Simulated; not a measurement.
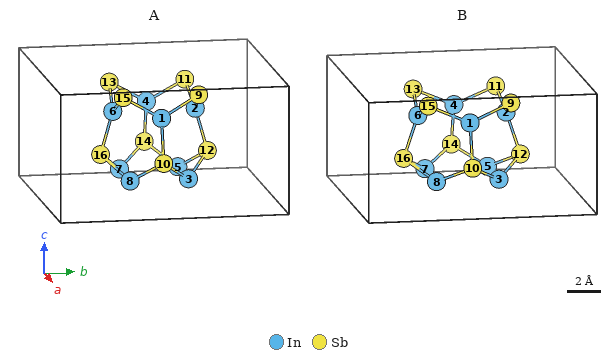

Two geometries of a wire of composition InSb, drawn at one scale. One is the start of a relaxation, the other its converged end. A ball-and-stick model of the cell of the calculation, with the vacuum cut short, seen slightly off an axis.

Computed with DFT PBE, scalar-relativistic, plane waves, PAW. (plane-wave cutoff 420 eV; k-point mesh 1 × 1 × 6; occupations gaussian; smearing width 0.05 eV; no spin polarisation; cell relaxed at fixed a, b, alpha, beta, gamma; force threshold 0.02 eV/Å; at most 45 steps)

Q: Which one is relaxed?

A: Structure B is the relaxed one. Case: (4,0) tube. The largest moves relative to the centre of the atoms, 0.32 Å, are those of 8 atoms (Sb9, Sb10, Sb11, Sb12 and others). By element the largest moves are Sb 0.32 Å, In 0.20 Å. Along the periodic axis the drawn cell goes c 8.100 → 7.614 Å (−6.0 %). Among the contacts that change: In1–Sb15 2.741 → 2.836 Å, In1–Sb10 2.806 → 2.830 Å. Among the angles between lasting bonds that change: Sb10–In8–Sb16 120.1° → 132.7°, In1–Sb10–In3 108.8° → 100.7°, Sb10–In8–Sb15 119.7° → 113.3°. After 4 accepted moves (5 points after the start) the energy has fallen by 1.066 eV per cell of the calculation. The largest force component goes from 0.98 to 0.011 eV/Å. The SCF was repeated once at an unchanged geometry on a basis and grid sized afresh for the cell, which shifted the energy by 6.3 meV per cell of the calculation at most.

Run time: a run of the PBE cell relaxation behind this (16 atoms in its input) took 87 s of wall time on 4 threads of AMD EPYC 9R45 (Zen 5), with a peak memory of 3.9 GiB. Command: `dft run input.yaml --threads 4 --pin off --max-ram 11264MiB --backend cpu --events-out ev --progress --plain --runs-dir out`. The host was shared, and the program was a development build.
